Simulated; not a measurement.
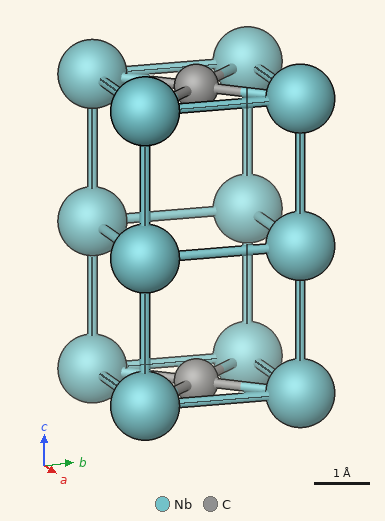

Ball-and-stick drawing of the structure, looking slightly off an axis. The parallelepiped is the conventional unit cell. Cell: a = 3.01 Å, b = 3.01 Å, c = 5.57 Å, α = 90.00°, β = 90.00°, γ = 90.00°.

The initial geometry was a random cell made by a generator, so it need not be a real form of the compound. Earlier steps of the study may have refined or changed the cell and positions. An electronic-structure calculation with the program was run on it.

**Explain the picture.**

It has the composition Nb₂C. Symmetry: P4/mmm (No. 123), primitive tetragonal lattice. Cell content 2 Nb, 1 C; Z = 1. Within bonding distance, the neighbour counts come to Nb 6 to 10 (mean 8.0) and C 4.

Computational set-up: DFT PBE, scalar-relativistic, plane waves, PAW, an energy cutoff of 420 eV, 16×16×8 k-mesh, Gaussian smearing of 0.1 eV, no spin polarisation.

**How large a gap does the method give, if there is one?**

No gap: in this calculation bands cross the Fermi level.

**List the Bader charges.**

Nb +0.19 to +1.24 e; C -1.43 e.

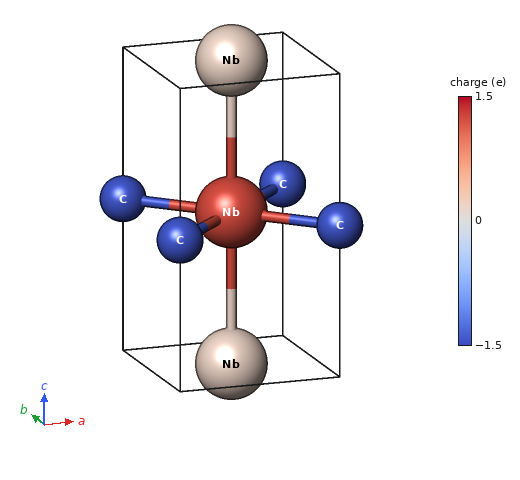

The atoms coloured by those charges. The run's cell of 3 atoms is drawn, so axes and origin can differ from the first picture.

**Does the calculation find this structure at rest?**

Yes. All forces vanish to within 0.01 eV/Å. The pressure is 0.0 GPa, close to zero.

Run time: the PBE single point behind this (3 atoms in its input) took 42 s of wall time on one thread of Arm Neoverse V2, with a peak memory of 0.51 GiB. Launch command: `dft run input.yaml --threads 1 --pin off --max-ram 2560MiB --backend cpu --events-out ev --progress --plain --runs-dir out`. The host was shared, and the program was a development build.
